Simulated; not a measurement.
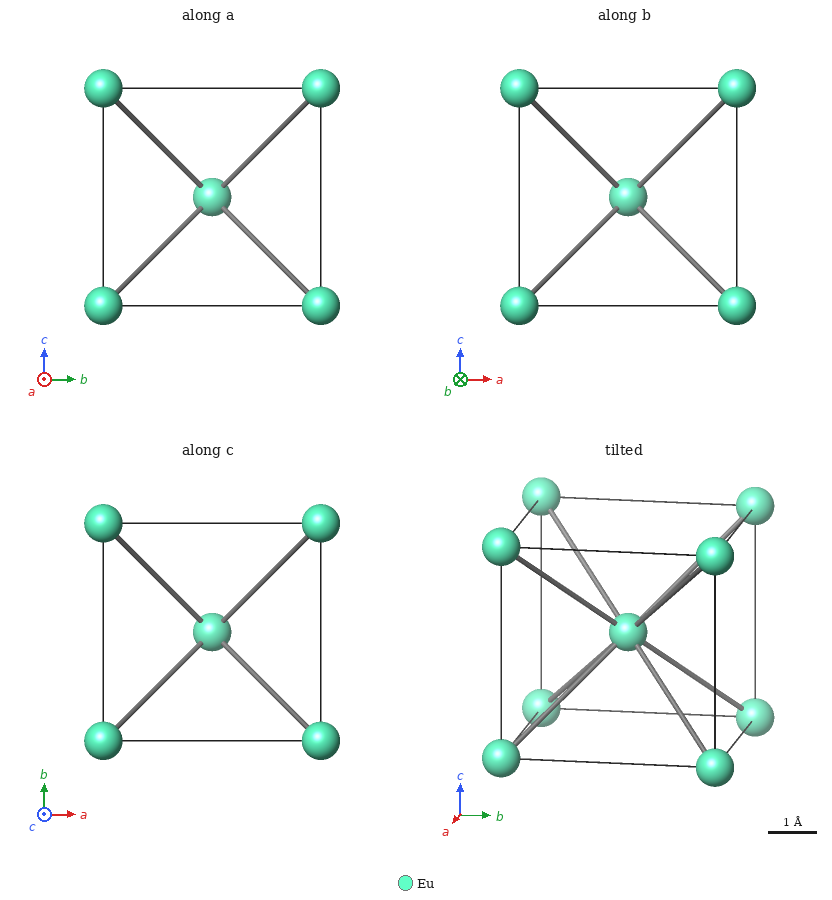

Ball-and-stick representation of a periodic structure, projected along the a axis, along the b axis, along the c axis and slightly off an axis. The parallelepiped is the conventional unit cell.

Lattice parameters: a = 4.5937 Å, b = 4.5937 Å, c = 4.5937 Å, α = 90.000°, β = 90.000°, γ = 90.000°.

Q: Turn the picture into a CIF in P1 with every atom of the cell.

A:
```cif
data_structure
_symmetry_space_group_name_H-M 'P 1'
_symmetry_Int_Tables_number 1
_cell_length_a 4.5937
_cell_length_b 4.5937
_cell_length_c 4.5937
_cell_angle_alpha 90.000
_cell_angle_beta 90.000
_cell_angle_gamma 90.000
_cell_volume 96.94
loop_
_atom_site_label
_atom_site_type_symbol
_atom_site_fract_x
_atom_site_fract_y
_atom_site_fract_z
_atom_site_occupancy
Eu1 Eu 0.0000 0.0000 0.0000 1
Eu2 Eu 0.5000 0.5000 0.5000 1
```

Its origin is the standard structure of this element. The cell was then set to another volume. An electronic-structure calculation with the program was run on it.

A run of the PBE single point behind this took 7.3 s (wall time) on 2 threads (processor not recorded). The program was a development build.
